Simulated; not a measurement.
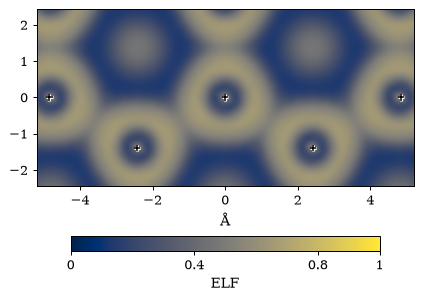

The ELF on a plane through atoms (crosses mark nuclei in the plane).

All numbers below come from DFT, r2SCAN, plane waves (500 eV) with PAW, scalar-relativistic.

Candidates:
A. Mn, a = 4.46 Å, b = 4.46 Å, c = 2.69 Å, α = 90.00°, β = 90.00°, γ = 120.00°. Space group P6/mmm; set up as Mn, omega (AlB2-type); a generated structure, not necessarily the stable one; a base cell at its own volume; spin-polarised.
B. Fe, a = 2.47 Å, b = 2.47 Å, c = 2.47 Å, α = 90.00°, β = 90.00°, γ = 90.00°. Space group Pm-3m; set up as Fe, simple cubic; a generated structure, not necessarily the stable one; changed on purpose from its base cell (volume × 1.08); computed pressure about −7 GPa in this cell; spin-polarised.
C. As, a = 4.84 Å, b = 4.84 Å, c = 2.80 Å, α = 90.00°, β = 90.00°, γ = 120.00°. Space group P6/mmm; set up as As, omega (AlB2-type); a generated structure, not necessarily the stable one; a base cell at its own volume; computed without spin polarisation.

Question: Which candidate gave the map?

Answer: Candidate C: As on the (001) plane of the conventional cell, which holds As. As–As (2.79 Å): the ELF peaks at about 0.65 between the atoms.

Cost: 3 timed runs behind this (r2SCAN equation of state) needed 20 to 87 s of wall time each, on one thread of Intel Xeon Platinum 8259CL (Skylake/Cascade Lake). Launch command: `dft run input.yaml --threads 1 --pin off --max-ram 3584MiB --backend cpu --events-out ev --progress --plain --runs-dir out`. The hosts were shared, so the times are rough. The program was a development build.
